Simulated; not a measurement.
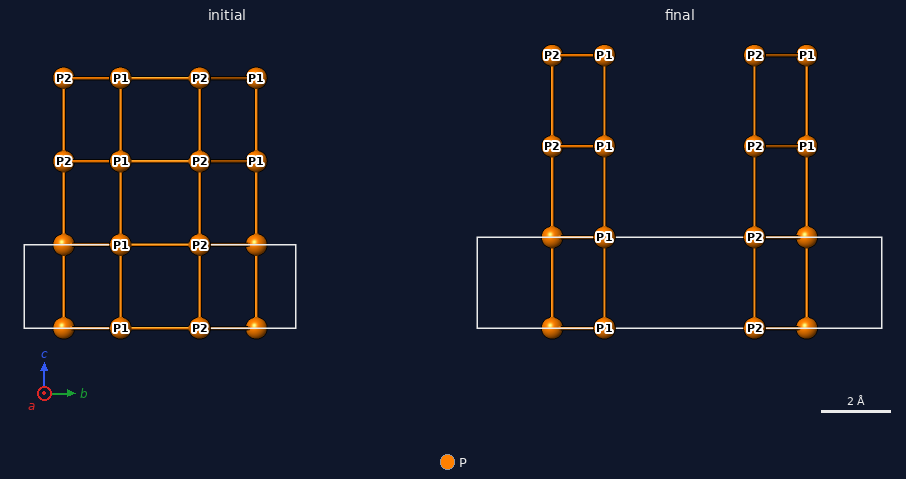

The structure of solid P (a generated structure, set up in Cmmm) before (left) and after (right) a relaxation, at one scale.

The picture is a ball-and-stick view of the conventional cell (2 times the calculation's cell), repeated 1 × 1 × 3 with one cell outlined, seen along the a axis. Lengths and directions refer to the drawn axes.

Computed with DFT PBE, scalar-relativistic, plane waves, PAW.

Input file:
```yaml
crystal:
  lattice:
    - [1.7663547874, -3.9450367423, 0.0]
    - [1.7663547874, 3.9450367423, 0.0]
    - [0.0, 0.0, 2.4208208032]
  atoms:
    - { symbol: P, position: [0.6456375168, 0.3543624832, 0.0] }
    - { symbol: P, position: [0.3543624832, 0.6456375168, 0.0] }
basis:
  ecutwfc: 420
kpoints:
  mp_grid: { grid: [18, 18, 22] }
hamiltonian:
  xc: pbe
scf:
  occupations: { method: gaussian, width: 0.1 }
output:
  forces: true
  stress: true
  eigenvalues: true
relax:
  adjacent_minimum: "off"
  f_tol: 0.01
  max_steps: 80
  cell: { stress_tol: 0.05 }
```

Launched with:
```bash
dft run input.yaml --threads 1 --pin off --max-ram 2560MiB --backend cpu --events-out ev --progress --plain --runs-dir out
```

Question: What changed between the two?

Answer: Over 26 accepted moves (32 points after the start) the energy falls by 0.114 eV per cell of the calculation. Largest force component: 0.17 eV/Å at the start, 0.00022 eV/Å at the end. The pressure goes from 0.08 to 0.00 GPa. The line search rejected the trial steps at points 4, 10 of the run, counted from 0. At 4 points the geometry stayed and the basis and grid were re-selected for the new cell (energy shift of 23.1 meV per cell of the calculation at most each time). The largest moves relative to the cell, 0.47 Å, are those of P1 and P2. P2 goes along +b. The volume changes by +49.3 %, with a 3.533 → 3.248 Å (−8.1 %), b 7.890 → 11.747 Å (+48.9 %), c 2.421 → 2.640 Å (+9.1 %). Near-neighbour distances that change, for instance: P1–P2 2.298 → 4.356 Å, P1–P1 2.421 → 2.640 Å, P1–P2 (another image) 2.415 → 2.223 Å. Near contacts open: P1–P2 (2.30 → 4.36 Å). The space group stays Cmmm (No. 65).

Timing: the PBE cell relaxation behind this (2 atoms in its input) needed 34 min of wall time on one thread of Intel Xeon at 2.5 GHz (Skylake/Cascade Lake), with a peak memory of 0.87 GiB. The host was shared, and the program was a development build.
